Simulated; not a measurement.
## AlInAs$_{2}$: single-point calculation

The run: single-point calculation of AlInAs$_{2}$ (P-4m2, 4 atoms in the cell). Method and program: DFT, PBEsol, plane waves, PAW, no spin polarisation.

The structure was built on a prototype by a generator; it need not be a known phase. The geometry comes from this level: r2SCAN. Figures and captions count atoms from 1; the log counts them from 0 in places.

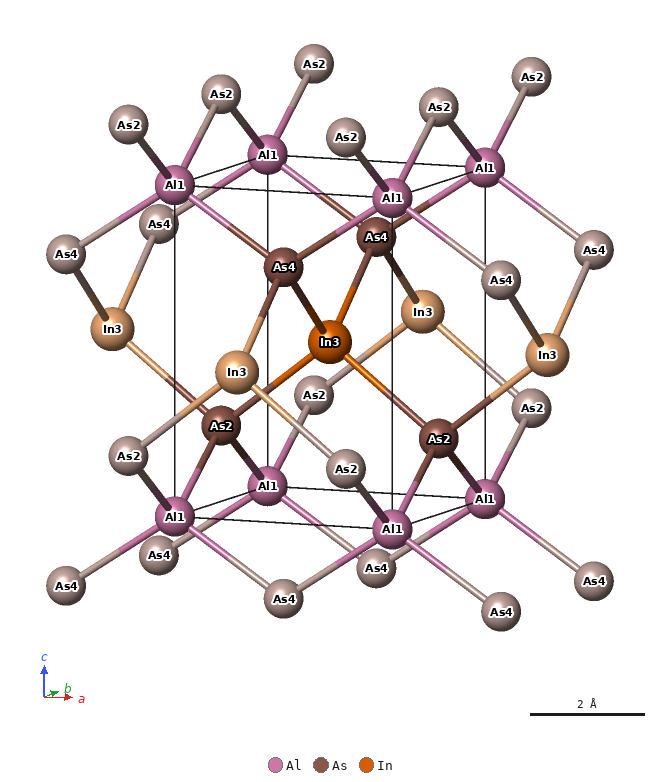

*The input geometry (ball-and-stick view of the cell of the calculation, seen slightly off an axis; neighbours outside the cell are drawn fainter; atoms are numbered from 1 in the order of the input).*

Near neighbours in the crystal (not all of them lie inside the picture): Al has 4 As at 2.48 Å; As has 2 Al at 2.48 Å and 2 In at 2.62 Å; In has 4 As at 2.62 Å.

Input file:
```yaml
crystal:
  lattice:
    - [4.1607941837, 0.0, 0.0]
    - [0.0, 4.1607941837, 0.0]
    - [0.0, 0.0, 5.8893366355]
  atoms:
    - { symbol: Al, position: [0.0, 0.0, 0.0] }
    - { symbol: As, position: [0.0, 0.5, 0.2285316919] }
    - { symbol: In, position: [0.5, 0.5, 0.5] }
    - { symbol: As, position: [0.5, 0.0, 0.7714683081] }
kpoints:
  mp_grid: { grid: [4, 4, 4] }
hamiltonian:
  xc: pbesol
scf:
  occupations: { method: fixed }
  n_extra_bands: 5
output:
  forces: true
  stress: true
  eigenvalues: true
  write_density: true
  write_potential: true
  elf: true
  volumetric_format: npy
```

Hardware: 4 threads of an x86-64 CPU, shared host.

Run as:
```bash
dft run input.yaml --threads 4 --pin off --max-ram 3686MiB --backend cpu --events-out ev --progress --plain --runs-dir out
```

The program's output:
```
scf.n_extra_bands = 5 over 23 filled bands (N_el = 46.0): the run solves 28 bands
Engine: dft, x86_64-unknown-linux-gnu
Pseudopotentials: kind: paw
Pseudopotential: Al, paw, valence charge 3, recommended cutoff 420 eV (normal), Al.paw
Pseudopotential: As, paw, valence charge 15, recommended cutoff 420 eV (normal), As.paw
Pseudopotential: In, paw, valence charge 13, recommended cutoff 420 eV (normal), In.paw
Functional definition: PBEsol
  exchange = pbesol_x
  correlation = pbesol_c
Crystal: 4 atoms, lattice volume = 101.957 Å³
Basis set: ecut = 420 eV, 1947 PW (Γ), exchange–correlation on 60×60×80 points (8 copies of the dense FFT grid, shifted against one another)
Bands: 28, of which v1, the nominal top of the filled ones, is band 23 counted from 1 (22 counted from 0)
Symmetry: 8 space group operations
Space group: P-4m2 (ITA 115), of the structure as read, at distance tolerance 4.7e-5 Å
k-points: 18 of 64 (time reversal used)
Non-local potential: Al, projectors of the file, l = 0: 2, l = 1: 2, l = 2: 1
Non-local potential: As, projectors of the file, l = 0: 2, l = 1: 2, l = 2: 3, l = 3: 1
Non-local potential: In, projectors of the file, l = 0: 2, l = 1: 2, l = 2: 2, l = 3: 2
PAW form: soft (Blöchl's): semilocal exchange-correlation on the pseudo side does not see the compensation charge
PAW frozen core: Al, regenerated for the run's functional, and the local potential with it (the file was generated under x = pbe(κ = 0.804, μ = 0.2195149727645171), c = pbe(β = 0.06672455060314922))
PAW frozen core: As, regenerated for the run's functional, and the local potential with it (the file was generated under x = pbe(κ = 0.804, μ = 0.2195149727645171), c = pbe(β = 0.06672455060314922))
PAW frozen core: In, regenerated for the run's functional, and the local potential with it (the file was generated under x = pbe(κ = 0.804, μ = 0.2195149727645171), c = pbe(β = 0.06672455060314922))
PAW one-centre angular grid: Al, 110 points (default); XC on 64 Gauss nodes
PAW one-centre angular grid: As, 590 points (default); XC on 64 Gauss nodes
PAW one-centre angular grid: In, 590 points (default); XC on 64 Gauss nodes
Initial density: superposition of atomic densities (neutral atoms: chi_scale 0, normalization atom), corrected by the library's trained network
Initial wavefunctions: pseudopotential atomic-orbital guess
Functional: x = pbesol(κ = 0.804, μ = 0.12345679012345678), c = pbesol(β = 0.046)
SCF iter   1: F=—  HF=-15677.144965 eV  |F-HF|=—  |Δ(HF+E_count)|=         —  Δρ=3.11e-3  dr2=1.55e-2  ethr=1.77e-3  ⟨swp⟩=5.0  Hψ=1886  notcnv=0  defer=49
preconditioner: auto → Resta (q_TF=auto, 2.389 Å⁻¹)  ε∞=3.4  [insulator: Δε(μ)=0.583 eV  Ē_g=12.051 eV  n_scr=28 (ndim 8)  ℏωp=18.8 eV  f_vac=0.047  ε∞_Penn≈3.4]
SCF iter   2: F=—  HF=-15677.138791 eV  |F-HF|=—  |Δ(HF+E_count)|=   6.17e-3  Δρ=1.58e-3  dr2=3.91e-3  ethr=3.36e-5  ⟨swp⟩=2.9  Hψ=1083  notcnv=0  defer=54
SCF iter   3: F=—  HF=-15677.137936 eV  |F-HF|=—  |Δ(HF+E_count)|=   8.55e-4  Δρ=4.54e-4  dr2=3.37e-4  ethr=8.50e-6  ⟨swp⟩=2.0  Hψ=756  notcnv=0  defer=54
SCF iter   4: F=—  HF=-15677.137931 eV  |F-HF|=—  |Δ(HF+E_count)|=   5.25e-6  Δρ=1.70e-4  dr2=4.55e-5  ethr=7.33e-7  ⟨swp⟩=2.7  Hψ=908  notcnv=0  defer=54
SCF iter   5: F=—  HF=-15677.137982 eV  |F-HF|=—  |Δ(HF+E_count)|=   5.17e-5  Δρ=3.97e-5  dr2=1.97e-6  ethr=9.89e-8  ⟨swp⟩=2.6  Hψ=790  notcnv=0  defer=20
SCF iter   6: F=—  HF=-15677.137985 eV  |F-HF|=—  |Δ(HF+E_count)|=   2.80e-6  Δρ=1.98e-5  dr2=2.88e-7  ethr=4.28e-9  ⟨swp⟩=2.0  Hψ=900  notcnv=0  defer=23
SCF iter   7: F=-15677.137985 eV  HF=-15677.137985 eV  |F-HF|=2.55e-8  |Δ(HF+E_count)|=   2.44e-7  Δρ=3.77e-6  dr2=1.57e-8  ethr=2.17e-10  ⟨swp⟩=13.6  Hψ=4059  notcnv=0
SCF 1 converged in 7 iterations: F = -15677.137985 eV  dr2 = 1.57e-8
  greatest PAW one-centre occupation: 0.999 electrons in one spin orbital (limit 2), on the As atom at site 1 (counted from 0), in its partial waves of l = 2
```

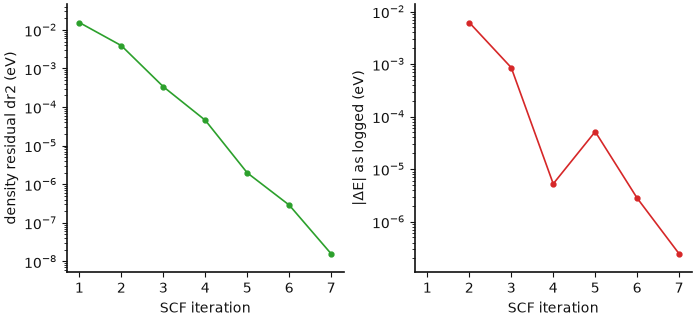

*Convergence of the self-consistent field: density residual dr2 and size of the energy change against the SCF iteration.*

The residual falls at every step.

```
SCF converged after 7 iterations
Free energy (F): -15677.137985 eV
Harris-Foulkes:  -15677.137985 eV  (|F-HF|=2.55e-8)
Internal energy: -15677.137985 eV  (E = F + TS)
E sigma→0 (E₀):  -15677.137985 eV
Fermi energy:    6.963635 eV
--- Per-component energies (eV) ---
  E_band       = -592.281929
  E_kinetic    = 473.216676
  E_local      = -5516.793695  (includes V_loc(G=0)·N_el)
  E_nonlocal   = -957.439690
  E_hartree    = 2771.091893
  E_xc         = -409.546042
  E_vxc        = -286.777297  (∫ρ·V_xc dr)
  E_paw        = -8126.213248  (= ΣΔE_a)
  E_vpaw       = 153.326067  (= ΣTr[D̂ρ^β])
  E_aug_tail   = 0.000039  (compensation charges beyond the density's cutoff)
  E_ewald      = -3913.641817
  E_core_change = 2.187899  (= ΣΔE_core)
  E_smearing   = -0.000000  (= −TS)
  E_closure    = -0.000000  (closes the sum)
  Σ components = -15677.137985   (vs F -15677.137985, Δ=0.00e0)
--- Forces (eV/Å), atoms counted from 1 ---
  atom   1  Al    -0.00000000     0.00000000     0.00000000
  atom   2  As     0.00000000    -0.00000000     0.01883522
  atom   3  In    -0.00000000     0.00000000     0.00000000
  atom   4  As     0.00000000    -0.00000000    -0.01883522
  max |Σ_I F_I| component: 3.14e-16 eV/Å
--- Stress (GPa, compression-positive) ---
       -0.149344       0.000000       0.000000
        0.000000      -0.149344      -0.000000
        0.000000      -0.000000      -0.930593
  P = ⅓ Tr σ = -0.4098 GPa (-4.098 kbar)
--- Band table (eV; the first three rows and the last of 18) ---
  k-point 0: bands = ["-27.8006", "-27.8006", "-27.7950", "-27.7949", "-27.7842", "-27.7842", "-27.7771", "-27.7770", "-27.7749", "-27.7741", "-7.3218", "-7.1840", "-7.1840", "-7.1217", "-7.0936", "-4.8864", "-2.9422", "1.2870", "4.6069", "4.6069", "6.6355", "6.9636", "6.9636", "7.5540", "8.6089", "8.9763", "10.9705", "10.9705"]
  k-point 1: bands = ["-27.8006", "-27.8006", "-27.7951", "-27.7949", "-27.7843", "-27.7843", "-27.7771", "-27.7770", "-27.7748", "-27.7742", "-7.3261", "-7.1845", "-7.1845", "-7.1199", "-7.0936", "-4.6824", "-3.3628", "1.9292", "4.8136", "4.8136", "5.2089", "6.4696", "6.4696", "8.4452", "9.1350", "9.5481", "10.3655", "11.7447"]
  k-point 2: bands = ["-27.8006", "-27.8006", "-27.7951", "-27.7948", "-27.7843", "-27.7843", "-27.7771", "-27.7770", "-27.7747", "-27.7743", "-7.3301", "-7.1850", "-7.1850", "-7.1181", "-7.0936", "-4.1542", "-4.0731", "3.0239", "3.8447", "5.1913", "5.1913", "5.8606", "5.8606", "8.9690", "9.3992", "9.8793", "10.4378", "13.0953"]
  k-point 17: bands = ["-27.8011", "-27.8004", "-27.7942", "-27.7942", "-27.7851", "-27.7840", "-27.7760", "-27.7760", "-27.7748", "-27.7748", "-7.2974", "-7.2974", "-7.1359", "-7.1339", "-7.0896", "-2.8961", "-2.8961", "1.5020", "1.5907", "3.7399", "4.0023", "4.0956", "4.0956", "11.2034", "11.2034", "11.4310", "12.0420", "12.0873"]
```

File rho_z.tsv:
```
# z_ang	rho[e/angstrom^3]
# format = dft-planar-average/11
# lattice	4.160794184	0.000000000	0.000000000
# lattice	0.000000000	4.160794184	0.000000000
# lattice	0.000000000	0.000000000	5.889336636
# sites	4
# site	13	0.000000000	0.000000000	0.000000000
# site	33	0.000000000	2.080397092	1.345900065
# site	49	2.080397092	2.080397092	2.944668318
# site	33	2.080397092	0.000000000	4.543436570
0.000000	1.222513e-1
0.147233	1.265280e-1
0.294467	1.393399e-1
0.441700	1.605053e-1
0.588934	1.934923e-1
0.736167	2.563771e-1
0.883400	3.888781e-1
1.030634	6.210874e-1
1.177867	8.942597e-1
1.325101	1.044830e0
1.472334	9.549298e-1
1.619568	6.963695e-1
1.766801	4.430057e-1
1.914034	2.924665e-1
2.061268	2.372736e-1
2.208501	2.452070e-1
2.355735	3.044041e-1
2.502968	4.105646e-1
2.650201	5.430938e-1
2.797435	6.577523e-1
2.944668	7.037690e-1
3.091902	6.577523e-1
3.239135	5.430938e-1
3.386369	4.105646e-1
3.533602	3.044041e-1
3.680835	2.452070e-1
3.828069	2.372736e-1
3.975302	2.924665e-1
4.122536	4.430057e-1
4.269769	6.963695e-1
4.417002	9.549298e-1
4.564236	1.044830e0
4.711469	8.942597e-1
4.858703	6.210874e-1
5.005936	3.888781e-1
5.153170	2.563771e-1
5.300403	1.934923e-1
5.447636	1.605053e-1
5.594870	1.393399e-1
5.742103	1.265280e-1
```

File v_z.tsv:
```
# z_ang	v_es[eV]	v_tot[eV]
# format = dft-planar-average/11
# xc	pbesol
# density_cutoff_ev	1680
# datasets	Al=:simpson_from_first_knot:soft:shift=-732380	As=:simpson_from_first_knot:soft:shift=-1129921	In=:simpson_from_first_knot:soft:shift=-803670
# lattice	4.160794184	0.000000000	0.000000000
# lattice	0.000000000	4.160794184	0.000000000
# lattice	0.000000000	0.000000000	5.889336636
# sites	4
# site	13	0.000000000	0.000000000	0.000000000
# site	33	0.000000000	2.080397092	1.345900065
# site	49	2.080397092	2.080397092	2.944668318
# site	33	2.080397092	0.000000000	4.543436570
0.000000	5.903619e0	-2.888123e0
0.147233	5.835516e0	-2.947816e0
0.294467	5.614993e0	-3.145951e0
0.441700	5.193256e0	-3.545390e0
0.588934	4.804891e0	-3.948874e0
0.736167	4.861704e0	-4.029336e0
0.883400	5.411264e0	-3.690124e0
1.030634	6.148768e0	-3.127905e0
1.177867	6.774678e0	-2.611995e0
1.325101	7.107485e0	-2.310305e0
1.472334	7.054496e0	-2.322948e0
1.619568	6.681562e0	-2.586801e0
1.766801	6.183926e0	-2.929468e0
1.914034	5.770461e0	-3.200040e0
2.061268	5.429143e0	-3.494365e0
2.208501	5.030336e0	-3.999144e0
2.355735	4.433388e0	-4.833654e0
2.502968	3.653216e0	-5.899795e0
2.650201	2.968788e0	-6.837203e0
2.797435	2.543396e0	-7.427429e0
2.944668	2.402196e0	-7.625084e0
3.091902	2.543396e0	-7.427429e0
3.239135	2.968788e0	-6.837203e0
3.386369	3.653216e0	-5.899795e0
3.533602	4.433388e0	-4.833654e0
3.680835	5.030336e0	-3.999144e0
3.828069	5.429143e0	-3.494365e0
3.975302	5.770461e0	-3.200040e0
4.122536	6.183926e0	-2.929468e0
4.269769	6.681562e0	-2.586801e0
4.417002	7.054496e0	-2.322948e0
4.564236	7.107485e0	-2.310305e0
4.711469	6.774678e0	-2.611995e0
4.858703	6.148768e0	-3.127905e0
5.005936	5.411264e0	-3.690124e0
5.153170	4.861704e0	-4.029336e0
5.300403	4.804891e0	-3.948874e0
5.447636	5.193256e0	-3.545390e0
5.594870	5.614993e0	-3.145951e0
5.742103	5.835516e0	-2.947816e0
```

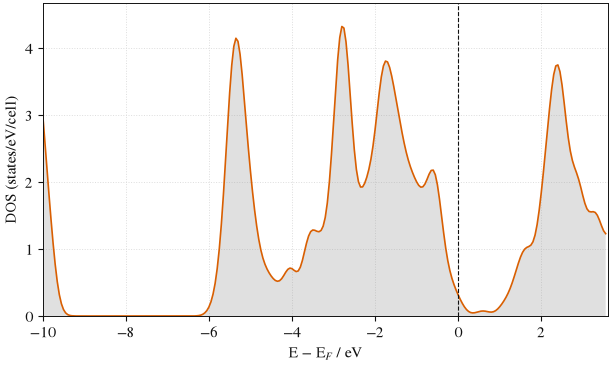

*Density of states (the curve is built from the levels of the k mesh with Gaussians 0.4 eV wide, which also blur the band edges), with energies from the Fermi level.*

Small ripples come from the finite k-point mesh.

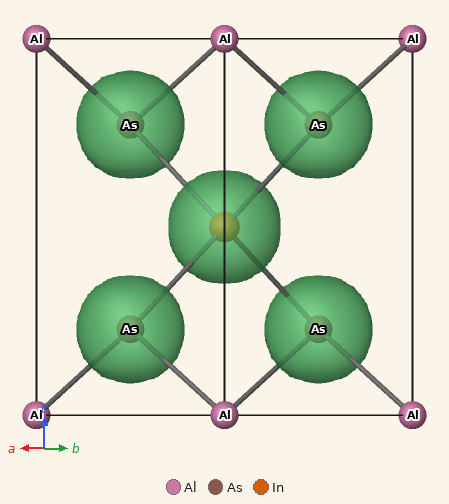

*Isosurface of the valence charge density (pseudo) at 0.8 e/Å³ (green), seen along [110]. Sticks mark near contacts. The outline is the cell set on symmetry axes.*

At this value the density breaks into separate islands; it holds about 65 % of the electrons treated as valence (semicore included). It is pinched off along the Al–As (2.48 Å) and In–As (2.62 Å) contacts. On the grid the lowest density along these lines, outside the cores, is 0.34 e/Å³ (Al–As, 2.48 Å) and 0.41 e/Å³ (In–As, 2.62 Å). In a PAW calculation such maps are meaningful between the atoms, not at the nuclei.

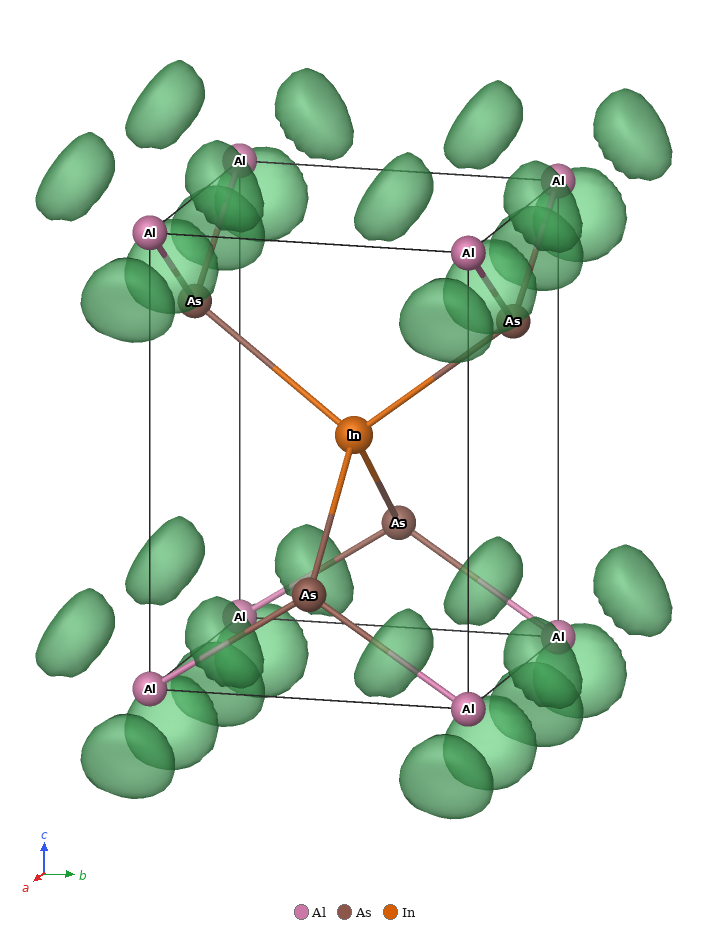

*Isosurface of the ELF at 0.8 (green), seen slightly off an axis. Only the valence region is drawn (cores and ρ < 0.01 e/Å³ removed). Sticks mark near contacts. The outline is the cell set on symmetry axes.*

Along the contacts the grid gives the following. In–As (2.62 Å): the ELF is about 0.55 at the midpoint.

Summary:

```csv
quantity,value
outcome,converged
space group (tolerance 0.01 Å),P-4m2 (115)
electrons treated,46
free energy,−15677.1380 eV
Fermi energy,6.964 eV
gap on the k-point mesh,0.59 eV
pressure,−0.41 GPa
largest force (length of the vector),0.019 eV/Å
wall time,0.96 s (CPU time 2.9 s)
peak memory,0.43 GiB
```
